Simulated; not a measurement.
**GaP: band-structure calculation**

- system: GaP (Fm-3m, 2 atoms in the cell)
- method: DFT, PBE, plane waves, PAW, no spin polarisation

The structure was built on a prototype by a generator. The geometry comes from this level: r2SCAN. Figures and captions count atoms from 1; the log counts them from 0 in places.

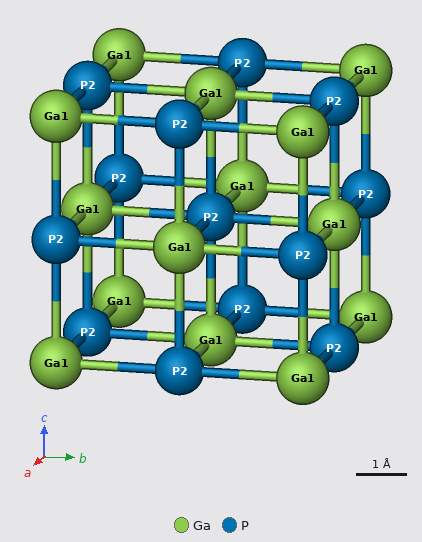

Figure 1. The structure (ball-and-stick view of the cell 4 times as large as that of the calculation, set on its symmetry axes, seen slightly off an axis; atoms are numbered from 1 in the order of the input).

## Summary

- outcome: converged
- space group (tolerance 0.01 Å): Fm-3m (225)
- electrons treated: 18
- free energy: −4538.7301 eV
- Fermi energy: 9.614 eV
- band gap: none (metallic)
- pressure: 2.36 GPa
- largest force (length of the vector): under 0.001 eV/Å
- hardware: 2 threads of Intel Xeon (Sapphire Rapids), 32 GiB of memory available, shared host
- wall time: 0.77 s (CPU time 1.3 s)
- peak memory: 0.34 GiB

## Input
```yaml
crystal:
  lattice:
    - [0.0, 2.5585352822, 2.5585352822]
    - [2.5585352822, 0.0, 2.5585352822]
    - [2.5585352822, 2.5585352822, 0.0]
  atoms:
    - { symbol: Ga, position: [0.0, 0.0, 0.0] }
    - { symbol: P, position: [0.5, 0.5, 0.5] }
kpoints:
  mp_grid: { grid: [8, 8, 8] }
  band_path:
    path:
      - [[0.0, 0.0, 0.0], [0.5, -1.120147614097e-34, 0.5], [0.625, 0.25, 0.625]]
      - [[0.375, 0.375, 0.75], [0.0, 0.0, 0.0], [0.5, 0.5, 0.5], [0.5, 0.25, 0.75], [0.5, -1.120147614097e-34, 0.5]]
    npoints: 10
hamiltonian:
  xc: pbe
scf:
  occupations: { method: fermi_dirac, width: 0.02 }
  n_extra_bands: 4
output:
  forces: true
  stress: true
  eigenvalues: true
```

Launch command:
```bash
dft run input.yaml --threads 2 --pin off --max-ram 2211MiB --backend cpu --events-out ev --progress --plain --runs-dir out
```

## Output
```
scf.n_extra_bands = 4 over 9 filled bands (N_el = 18.0): the run solves 13 bands
Engine: dft, x86_64-unknown-linux-gnu
Pseudopotentials: kind: paw
Pseudopotential: Ga, paw, valence charge 13, recommended cutoff 420 eV (normal), Ga.paw
Pseudopotential: P, paw, valence charge 5, recommended cutoff 420 eV (normal), P.paw
Functional definition: PBE
  parameter kappa = 0.804
  parameter beta = 0.06672455060314922
  exchange = pbe_x(kappa = kappa, mu = beta*pi^2/3)
  correlation = pbe_c(beta = beta)
Crystal: 2 atoms, lattice volume = 33.497 Å³
Basis set: ecut = 420 eV, 645 PW (Γ), exchange–correlation on 50×50×50 points (8 copies of the dense FFT grid, shifted against one another)
Bands: 13, of which v1, the nominal top of the filled ones, is band 9 counted from 1 (8 counted from 0)
Symmetry: 48 space group operations
Space group: Fm-3m (ITA 225), of the structure as read, at distance tolerance 3.2e-5 Å
k-points: 29 of 512
Non-local potential: Ga, projectors of the file, l = 0: 2, l = 1: 2, l = 2: 3, l = 3: 1
Non-local potential: P, projectors of the file, l = 0: 2, l = 1: 2, l = 2: 2
PAW form: soft (Blöchl's): semilocal exchange-correlation on the pseudo side does not see the compensation charge
PAW one-centre angular grid: Ga, 590 points (default); XC on 64 Gauss nodes
PAW one-centre angular grid: P, 110 points (default); XC on 64 Gauss nodes
Initial density: superposition of atomic densities (neutral atoms: chi_scale 0, normalization atom), corrected by the library's trained network
Initial wavefunctions: pseudopotential atomic-orbital guess
Functional: x = pbe(κ = 0.804, μ = 0.2195149727645171), c = pbe(β = 0.06672455060314922)
SCF iter   1: F=—  HF=-4538.731384 eV  |F-HF|=—  |Δ(HF+E_count)|=         —  Δρ=2.59e-3  dr2=3.08e-3  ethr=1.77e-3  ⟨swp⟩=6.0  Hψ=2431  notcnv=0
preconditioner: auto → Kerker (q_TF=auto, 2.460 Å⁻¹)  [metal: Δε(μ)=0.015 eV  Ē_g=15.688 eV  σ=0.020 eV  W_gap=0.18  n_scr=14 (ndim 8)  ℏωp=27.2 eV  f_vac=0.000  D(μ)=2.70/eV (n_scr^D=26)]
SCF iter   2: F=—  HF=-4538.730408 eV  |F-HF|=—  |Δ(HF+E_count)|=   9.76e-4  Δρ=2.21e-3  dr2=1.16e-3  ethr=1.71e-5  ⟨swp⟩=2.3  Hψ=938  notcnv=0
SCF iter   3: F=—  HF=-4538.730231 eV  |F-HF|=—  |Δ(HF+E_count)|=   1.77e-4  Δρ=6.42e-4  dr2=1.97e-4  ethr=6.45e-6  ⟨swp⟩=2.0  Hψ=735  notcnv=0
SCF iter   4: F=—  HF=-4538.730120 eV  |F-HF|=—  |Δ(HF+E_count)|=   1.11e-4  Δρ=4.42e-4  dr2=2.40e-5  ethr=1.10e-6  ⟨swp⟩=2.0  Hψ=635  notcnv=0
SCF iter   5: F=—  HF=-4538.730107 eV  |F-HF|=—  |Δ(HF+E_count)|=   1.27e-5  Δρ=9.04e-5  dr2=2.63e-6  ethr=1.33e-7  ⟨swp⟩=2.4  Hψ=586  notcnv=0
SCF iter   6: F=-4538.730109 eV  HF=-4538.730109 eV  |F-HF|=5.19e-8  |Δ(HF+E_count)|=   1.64e-6  Δρ=1.53e-5  dr2=8.72e-8  ethr=5.56e-10  ⟨swp⟩=4.2  Hψ=2015  notcnv=0
SCF 1 converged in 6 iterations: F = -4538.730109 eV  dr2 = 8.72e-8
  greatest PAW one-centre occupation: 0.994 electrons in one spin orbital (limit 2), on the Ga atom at site 0 (counted from 0), in its partial waves of l = 2
```

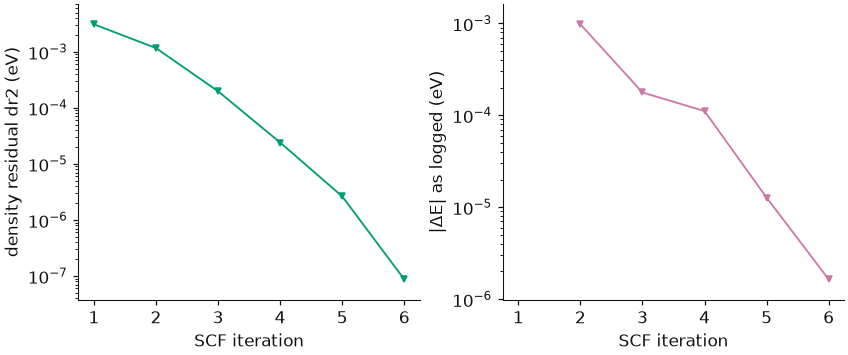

Figure 2. Convergence of the self-consistent field: density residual dr2 and size of the energy change against the SCF iteration. The residual falls at every step.

```
NSCF: frozen V_eff on 62 k-points
SCF converged after 6 iterations
Free energy (F): -4538.730109 eV
Harris-Foulkes:  -4538.730109 eV  (|F-HF|=5.19e-8)
Internal energy: -4538.726825 eV  (E = F + TS)
E sigma→0 (E₀):  -4538.728467 eV
Entropy (-TS):   -0.003284 eV (-1.642 meV/atom)
Fermi energy:    9.614296 eV
--- Per-component energies (eV) ---
  E_band       = -14.927757
  E_kinetic    = 185.759953
  E_local      = -1965.521088  (includes V_loc(G=0)·N_el)
  E_nonlocal   = 458.847807
  E_hartree    = 921.990419
  E_xc         = -130.608659
  E_vxc        = -118.873094  (∫ρ·V_xc dr)
  E_paw        = -2558.376279  (= ΣΔE_a)
  E_vpaw       = -419.128046  (= ΣTr[D̂ρ^β])
  E_aug_tail   = -0.000105  (compensation charges beyond the density's cutoff)
  E_ewald      = -1450.818872
  E_smearing   = -0.003284  (= −TS)
  E_closure    = 0.000000  (closes the sum)
  Σ components = -4538.730109   (vs F -4538.730109, Δ=0.00e0)
--- Forces (eV/Å), atoms counted from 1 ---
  atom   1  Ga    -0.00000000     0.00000000     0.00000000
  atom   2  P      0.00000000     0.00000000    -0.00000000
  max |Σ_I F_I| component: 2.63e-30 eV/Å
--- Stress (GPa, compression-positive) ---
        2.358262       0.000000       0.000000
        0.000000       2.358262       0.000000
        0.000000       0.000000       2.358262
  P = ⅓ Tr σ = 2.3583 GPa (23.583 kbar)
--- Band table (eV; the first three rows and the last of 29) ---
  k-point 0: bands = ["-5.0336", "-5.0336", "-5.0089", "-5.0089", "-5.0089", "-3.7643", "9.6206", "9.6206", "9.6206", "11.3216", "16.6758", "16.6758", "16.6758"]
  k-point 1: bands = ["-5.0385", "-5.0385", "-5.0101", "-5.0026", "-5.0026", "-3.5252", "7.7678", "9.5999", "9.5999", "12.5701", "16.1583", "16.2802", "16.2802"]
  k-point 2: bands = ["-5.0530", "-5.0530", "-5.0148", "-4.9846", "-4.9846", "-2.8210", "5.2210", "9.6056", "9.6056", "13.1002", "14.4773", "14.4773", "15.7086"]
  k-point 28: bands = ["-5.1982", "-5.0385", "-4.9959", "-4.9959", "-4.9371", "0.4646", "3.8651", "4.8807", "4.8807", "12.2802", "14.2877", "17.1215", "17.1215"]
```

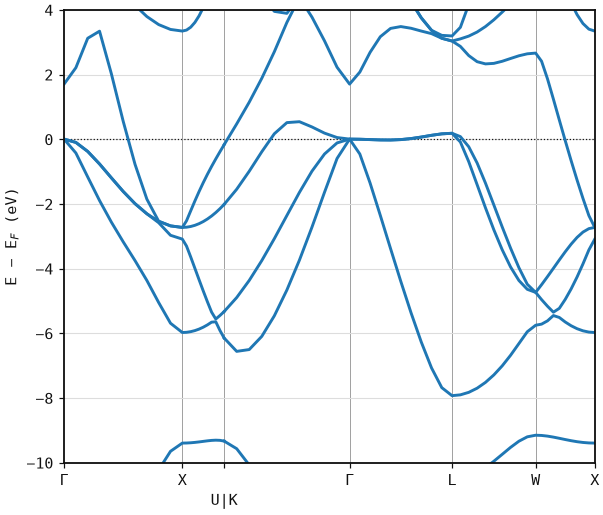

Figure 3. Band structure along Γ–X–U|K–Γ–L–W–X, with energies from the Fermi level. Bands cross the Fermi level: a metal at this level of theory.
